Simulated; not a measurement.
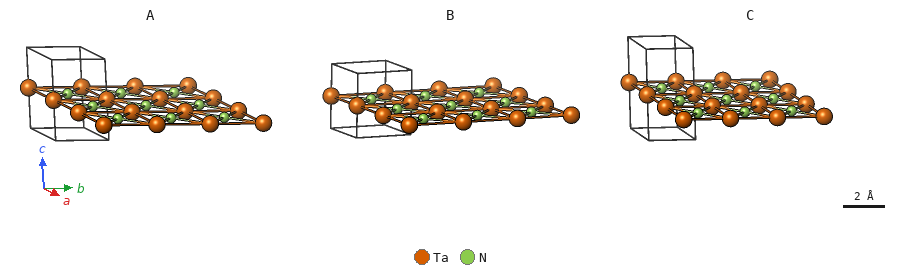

3 geometries from one relaxation of solid TaN (a generated structure, set up in C2/m) (coarse preliminary run), in shuffled order. The picture is a ball-and-stick view of the cell of the calculation, repeated 3 × 3 × 1 with one cell outlined, seen slightly off an axis.

Computed with DFT PBE, scalar-relativistic, plane waves, PAW. Set-up: plane-wave cutoff 420 eV; k-point mesh 6 × 6 × 4; occupations gaussian; smearing width 0.1 eV; no spin polarisation; cell and atoms relaxed; force threshold 0.04 eV/Å; at most 70 steps.

Question: Put them in the order of the run, from the start to the converged end.

Answer: C, A, B. They are steps 0, 5, 13, at +2741 meV per atom, +283 meV per atom relative to the last. The energy falls by 2741 meV per atom in 11 accepted moves (13 points after the start). All forces vanish by symmetry, so only the cell relaxes. Pressure: 95.40 GPa at the start and 0.10 GPa at the end. The SCF was repeated twice at an unchanged geometry on a basis and grid sized afresh for the cell, which shifted the energy by 27.0 meV per atom at most. The atoms keep their places relative to the cell (all moves are under 0.005 Å). The volume changes by −14.8 %, with a = b 2.738 → 2.954 Å (+7.9 %), c 4.558 → 3.218 Å (−29.4 %), α 95.1° → 90.0°, β 95.1° → 90.0°, γ 103.0° → 90.0°. Near-neighbour distances that change, for instance: Ta–Ta 4.558 → 3.218 Å, N–Ta 1.705 → 2.088 Å, Ta–Ta 2.738 → 2.954 Å, N–Ta 2.143 → 2.090 Å. The space group (tolerance 0.01 Å) goes from C2/m (No. 12) to P4/mmm (No. 123). Cost: 24 s on 1 thread of Arm Neoverse V1, with other jobs on the host, peak memory 0.3 GiB.

Limits of the set-up: the k-point mesh may be coarse for a cell with partly filled bands; without a dispersion correction the spacing of layers or molecules that only dispersion holds together is unreliable.
